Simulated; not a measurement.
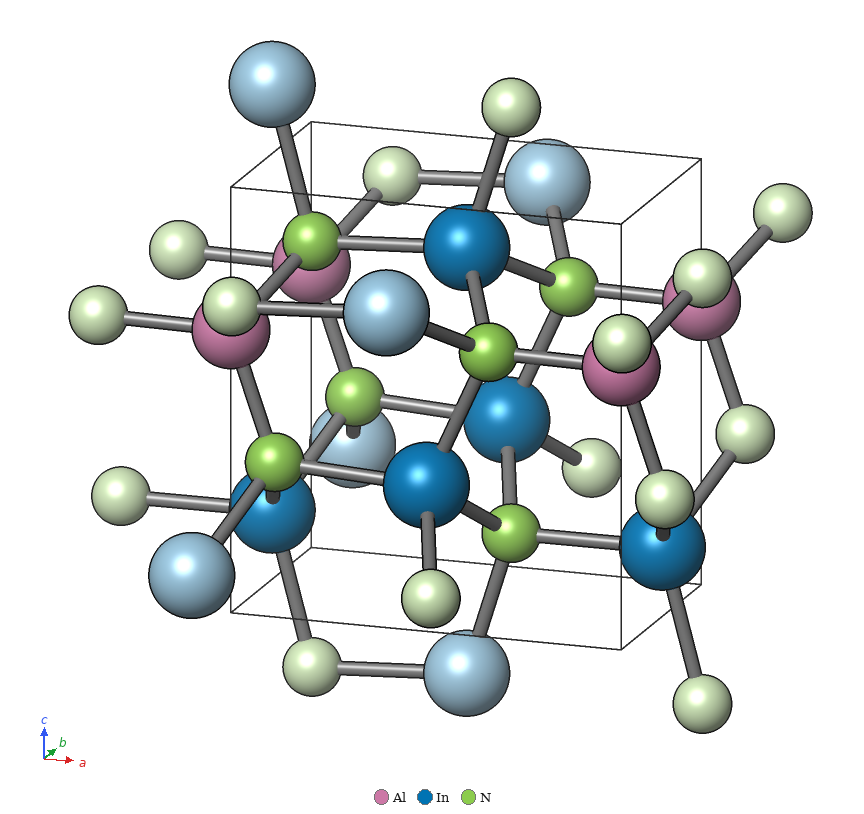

Ball-and-stick drawing of the structure, looking slightly off an axis. The edges of the conventional unit cell are marked. Bonded atoms from the next cells complete the picture, in fainter colours.

AlIn₃N₄, space group Pm (No. 6), a = 5.552 Å, b = 3.417 Å, c = 5.969 Å, α = 90.00°, β = 90.23°, γ = 90.00°. Starting structure: a structure type filled with these elements by a generator (whether the compound takes this form wasn't checked). Earlier steps of the study, as a rule a relaxation of our own, may have changed the cell and positions, so they can lie some per cent off the listed ones. A calculation with the program used it as input.

This one geometry was computed with an electronic-structure code (DFT, plane waves, PAW) at five levels of theory: PBE, r2SCAN, PBE0, PBE with spin-orbit coupling and HSE06. It was relaxed beforehand with r2SCAN.

> Which level gives the highest pressure at this volume, and what does that say about its equilibrium volume?

Highest: PBE (4.1 GPa) and PBE with spin-orbit coupling (4.0 GPa), which points to the largest equilibrium volume. Lowest, with the smallest volume: PBE0 (-1.4 GPa) and HSE06 (-1.2 GPa). Levels within 0.5 GPa of each other can't be told apart.

> How does the band gap change with the level of theory?

PBE: a gap of 0.41 eV, direct; PBE with spin-orbit coupling: a gap of 0.41 eV, direct; r2SCAN: a gap of 0.73 eV, direct; HSE06: a gap of 1.42 eV, direct; PBE0: a gap of 2.08 eV, direct.

> Collect the results in a table.

| level | cutoff (eV) | k-mesh of the run's cell | gap (eV) | pressure (GPa) |
| --- | --- | --- | --- | --- |
| PBE | 420 | 6×8×4 | 0.41 | 4.1 |
| r2SCAN | 500 | 6×8×4 | 0.73 | 0.0 |
| PBE0 | 420 | 4×4×4 | 2.08 | -1.4 |
| PBE with spin-orbit coupling | 420 | 6×8×4 | 0.41 | 4.0 |
| HSE06 | 420 | 4×4×4 | 1.42 | -1.2 |

Gaps are taken on the k-mesh or band path of each run.

Timing: 5 timed runs behind this (inputs of 8 atoms) took 6.4 to 77 s of wall time each (median 35 s), on 4 threads of Intel Xeon 6975P-C (Granite Rapids). Among them: PBE band structure, 6.4 s; r2SCAN single point, 9.7 s; HSE06 single point, 75 s; PBE0 single point, 77 s. Launch command: `dft run input.yaml --threads 4 --pin off --max-ram 6451MiB --backend cpu --events-out ev --progress --plain --runs-dir out`. This isn't a like-for-like benchmark. The hosts were shared, so the times are rough. The program was a development build.
